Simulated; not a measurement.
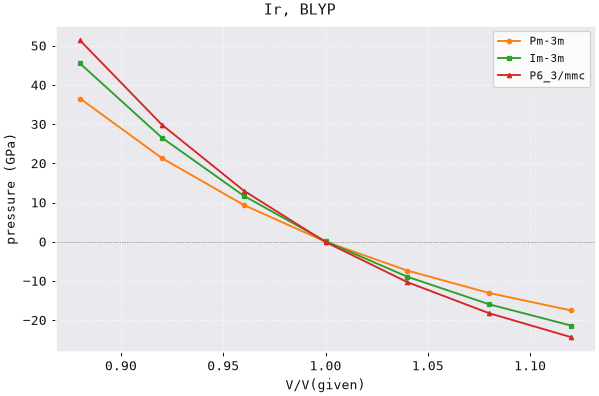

Plotted: pressure against V/V(given), with one curve for each structure, for Ir.

Calculation: plane-wave DFT, scalar-relativistic PAW made under PBE with cores redone for the functional, no dispersion; the given relaxed cell is scaled uniformly, energy at zero smearing counts from the unscaled cell, pressure at the given Fermi-Dirac smearing is positive in compression. Level: BLYP, no spin polarisation.

- wave cutoff: 420 eV
- smearing width: 0.1 eV

Settings that differ: Pm-3m: k mesh 13×13×13; Im-3m: k mesh 16×16×16; P6_3/mmc: k mesh 15×15×4; V(given) differs: Pm-3m 17.93 Å³/atom, Im-3m 15.88 Å³/atom, P6_3/mmc 15.29 Å³/atom.

Order the curves by fitted bulk modulus, smallest first.

Pm-3m 209, Im-3m 257, P6_3/mmc 291 GPa.

For Pm-3m: read off the course of the pressure.

It falls from 36.54 GPa at V/V(given) 0.88 to −17.52 GPa at 1.12, and changes sign near 1.00.

The computed values:

Pm-3m:
```
V/V(given)  pressure (GPa)
      0.88           36.54
      0.92           21.34
      0.96            9.39
      1.00            0.01
      1.04           -7.35
      1.08          -13.08
      1.12          -17.52
```

Im-3m:
```
V/V(given)  pressure (GPa)
      0.88           45.48
      0.92           26.55
      0.96           11.73
      1.00            0.13
      1.04           -8.93
      1.08          -15.96
      1.12          -21.38
```

P6_3/mmc:
```
V/V(given)  pressure (GPa)
      0.88           51.37
      0.92           29.86
      0.96           13.05
      1.00           -0.08
      1.04          -10.31
      1.08          -18.24
      1.12          -24.34
```

Run times: 21 timed runs behind this (BLYP equation of state) took 0.61 to 4.7 s of wall time each (median 1.1 s), on 2 threads of Arm Neoverse V1 or Arm Neoverse V2. The hosts were shared with other jobs. The program was a development build.
